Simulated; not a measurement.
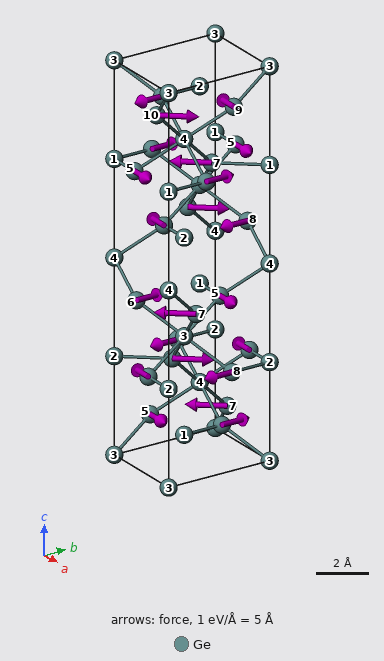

Starting geometry of solid Ge (a generated structure, set up in R-3c) (coarse preliminary run) with the computed forces as purple arrows. The picture is a ball-and-stick view of the conventional cell (3 times the calculation's cell), seen slightly off an axis. Lengths and directions refer to the drawn axes.

Method: DFT PBE, scalar-relativistic, plane waves, PAW.

Input
```yaml
crystal:
  lattice:
    - [3.04499273, 1.75802737, 5.20833975]
    - [-3.04499273, 1.75802737, 5.20833975]
    - [0.0, -3.51605475, 5.20833975]
  atoms:
    - { symbol: Ge, position: [0.75, 0.75, 0.75] }
    - { symbol: Ge, position: [0.25, 0.25, 0.25] }
    - { symbol: Ge, position: [0.0, 0.0, 0.0] }
    - { symbol: Ge, position: [0.5, 0.5, 0.5] }
    - { symbol: Ge, position: [0.12281586, 0.37718414, 0.75] }
    - { symbol: Ge, position: [0.75, 0.12281586, 0.37718414] }
    - { symbol: Ge, position: [0.37718414, 0.75, 0.12281586] }
    - { symbol: Ge, position: [0.25, 0.87718414, 0.62281586] }
    - { symbol: Ge, position: [0.87718414, 0.62281586, 0.25] }
    - { symbol: Ge, position: [0.62281586, 0.25, 0.87718414] }
basis:
  ecutwfc: 420
kpoints:
  mp_grid: { grid: [3, 3, 3] }
hamiltonian:
  xc: pbe
scf:
  occupations: { method: gaussian, width: 0.1 }
  lower_state_search: "off"
output:
  forces: true
  stress: true
  eigenvalues: true
relax:
  adjacent_minimum: "off"
  f_tol: 0.04
  max_steps: 70
  cell: { stress_tol: 0.4 }
```

Command:
```bash
dft run input.yaml --threads 1 --pin off --max-ram 2560MiB --backend cpu --events-out ev --progress --plain --runs-dir out
```

**What follows when this structure is relaxed?**

It isn't relaxed: the largest force vector, on Ge atoms, is 0.34 eV/Å. Measured relative to the changing cell, the final displacements run against the starting forces (cosine between the two patterns −1.00). The energy falls by 5.871 eV per cell of the calculation in 10 accepted moves (13 points after the start). The largest force component goes from 0.34 to 0.0046 eV/Å. The pressure goes from 33.74 to 0.13 GPa. The line search rejected the trial step at point 10 of the run, counted from 0. The SCF was repeated twice at an unchanged geometry on a basis and grid sized afresh for the cell, which shifted the energy by 0.181 eV per cell of the calculation at most. The largest moves relative to the cell, 0.20 Å, are those of Ge5, Ge6, Ge7, Ge8, Ge9 and Ge10. Ge10 goes along [−1 −1 0]. The volume changes by +25.4 %, with a = b 6.090 → 7.568 Å (+24.3 %), c 15.625 → 12.683 Å (−18.8 %). Among the contacts that change: Ge3–Ge10 2.321 → 2.691 Å, Ge1–Ge5 2.270 → 2.621 Å. Bond angles that change, for instance: Ge5–Ge3–Ge6 91.6° → 105.6°, Ge5–Ge3–Ge8 88.4° → 74.4°, Ge3–Ge9–Ge4 141.0° → 128.8°. The space group stays R-3c (No. 167). Cost: 3.5 min on 1 thread of Intel(R) Xeon(R) Processor @ 2.50GHz (Skylake/Cascade Lake), on a shared host, peak memory 0.51 GiB.
